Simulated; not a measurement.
System: TaTe₂ (a slab or sheet, periodic in two directions).

Structure:
```yaml
crystal:
  lattice:
    - [3.61798, 0.00000, 0.00000]
    - [-1.80899, 3.13326, 0.00000]
    - [0.00000, 0.00000, 32.00000]
  atoms:
    - { symbol: Ta, position: [0.00000, 0.00000, 0.50000] }
    - { symbol: Te, position: [0.33333, 0.66667, 0.55797] }
    - { symbol: Te, position: [0.66667, 0.33333, 0.44203] }
```

One of the inputs:
```
crystal:
  lattice:
    - [3.6903400844, 0.0, 0.0]
    - [-1.8451700422, 3.1959282617, 0.0]
    - [0.0, 0.0, 32.0]
  atoms:
    - { symbol: Ta, position: [0.0, 0.0, 0.5] }
    - { symbol: Te, position: [0.3333333333, 0.6666666667, 0.5579689262] }
    - { symbol: Te, position: [0.6666666667, 0.3333333333, 0.4420310738] }
  periodic: [true, true, false]
basis:
  ecutwfc: 420
kpoints:
  mp_grid: { grid: [15, 15, 1] }
  band_path:
    path:
      - [0, 0, 0]
      - [0.5, 0, 0]
      - [0.333333333333, 0.333333333333, 0]
      - [0, 0, 0]
    npoints: 8
hamiltonian:
  xc: pbe
  dispersion: d3bj
scf:
  occupations: { method: gaussian, width: 0.1 }
output:
  forces: true
  stress: true
  eigenvalues: true
relax:
  adjacent_minimum: "off"
  f_tol: 0.01
  max_steps: 40
```

How it was computed, with an electronic-structure code: a free-standing sheet under strain in its plane, atoms relaxed at each strain, energy counts from the given unstrained cell, the sheet is isolated along c, plane waves with PAW datasets, Γ-centred k mesh. Level: PBE with D3(BJ), no spin polarisation.

- wave cutoff: 420 eV
- k mesh: 15×15×1
- occupations: Gaussian
- smearing width: 0.1 eV
- boundary: isolated
- strain kind: biaxial

Describe the result: the energy change against strain. The strain takes the values −4, −2, 0, 2, 4, 7 %.

The energy rises on both sides of the starting structure, which is therefore the lowest of these points. The energy change is 93 meV/cell at strain −4 % and 207 meV/cell at 7 %; the lowest computed point is at strain 0 % (0 meV/cell), and no other minimum shows.

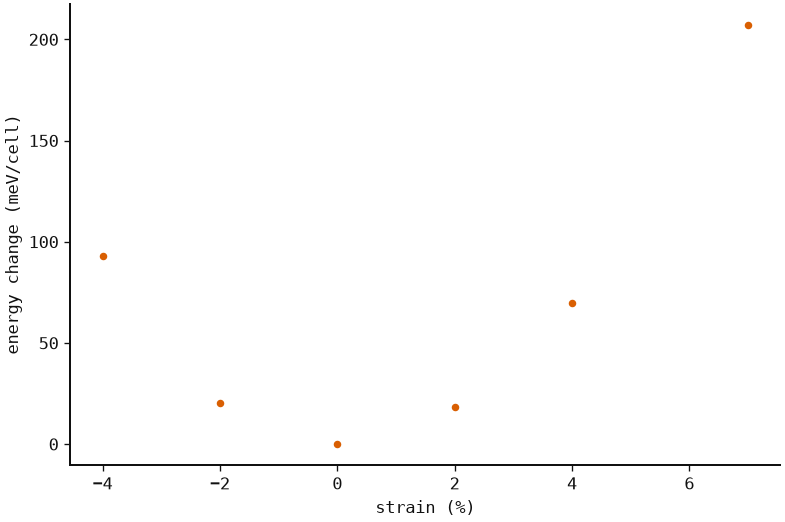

Wall-clock times with 3 atoms in the input: PBE+D3(BJ) cell relaxation, 38 s; PBE+D3(BJ) relaxation (5 runs), 60 to 81 s each. They ran on one thread (processor not recorded). Each time covers all that its run computed. The program was a development build.
